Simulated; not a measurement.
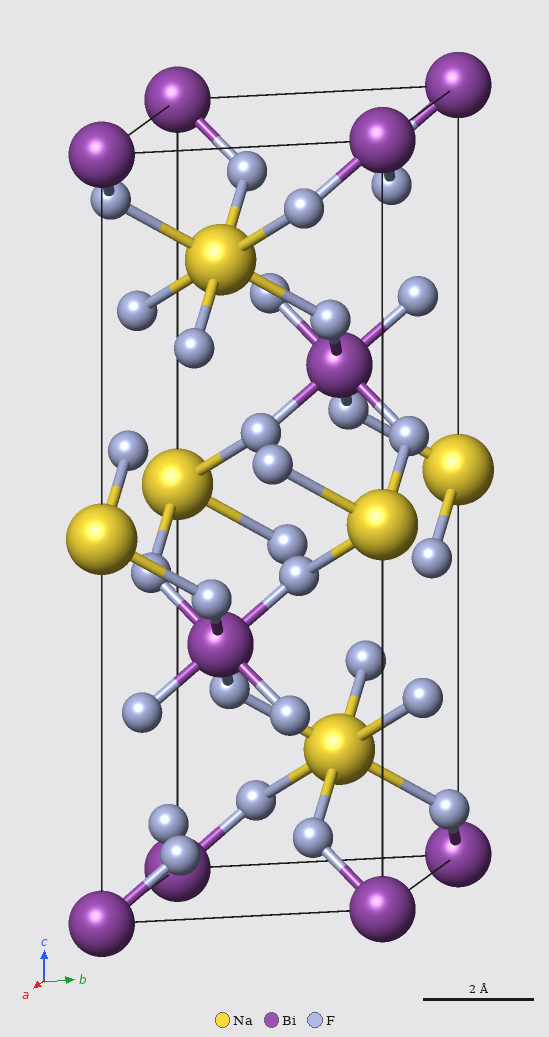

The figure gives a ball-and-stick picture of the atoms, viewed slightly off an axis. The lines enclose the conventional unit cell; boundary atoms appear with their images. Cell: a = 5.30 Å, b = 5.30 Å, c = 14.30 Å, α = 90.00°, β = 90.00°, γ = 120.00°.

Provenance: a generated cell, made by putting these elements into a known structure type (the compound may or may not exist in this form); not relaxed. A calculation with the program used it as input.

State composition, symmetry and coordination.

Answer. The material is NaBiF$_{6}$. It is rhombohedral (trigonal R), space group R-3 (No. 148). With Z = 3, the cell contains 3 Na, 3 Bi, 18 F. Na sits among six F in a distorted octahedral arrangement at about 2.4 Å. Bi bonds to six F in an octahedral arrangement at about 1.9 Å. F bonds to one Na and one Bi in a bent arrangement (about 2.4 Å to Na, 1.9 Å to Bi). With all bonds counted the structure is a three-dimensional framework. Leaving out the bonds to Na, what remains is separate BiF6 groups.

The numbers come from DFT, PAW plane waves, PBE, using plane waves to 420 eV, k-points about 0.27 Å⁻¹ apart, Fermi-Dirac smearing of 0.1 eV, no spin polarisation.

Does it come out as a metal, or with a gap?

Answer. An insulator at this level, with a gap of 4.09 eV on the k-mesh.

What net charge does each kind of atom have (Bader)?

Answer. Na +0.92 e; Bi +3.00 e; F -0.65 e.

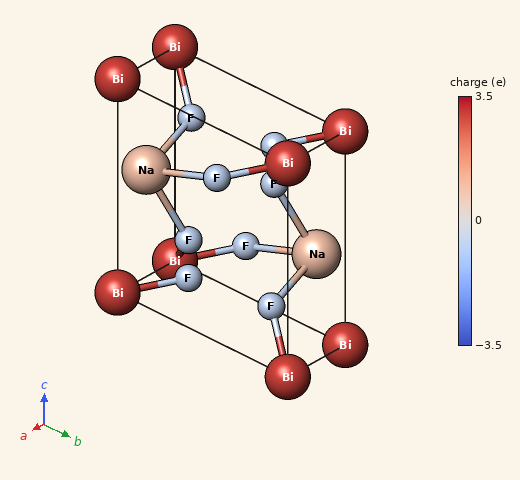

The atoms coloured by those charges. The run's cell of 8 atoms is drawn, so axes and origin can differ from the first picture.

Do the forces and the stress vanish for this geometry?

Answer. No. The largest force is 2.15 eV/Å, on F. The pressure is 13.3 GPa, so the cell would expand.

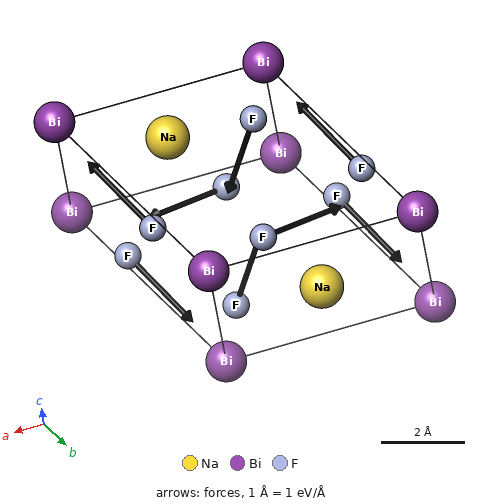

The forces as arrows. The run's cell of 8 atoms is drawn, so axes and origin can differ from the first picture.

Cost: the run behind this (8 atoms in its input) took 71 s on one thread (processor not recorded). The program was a development build.
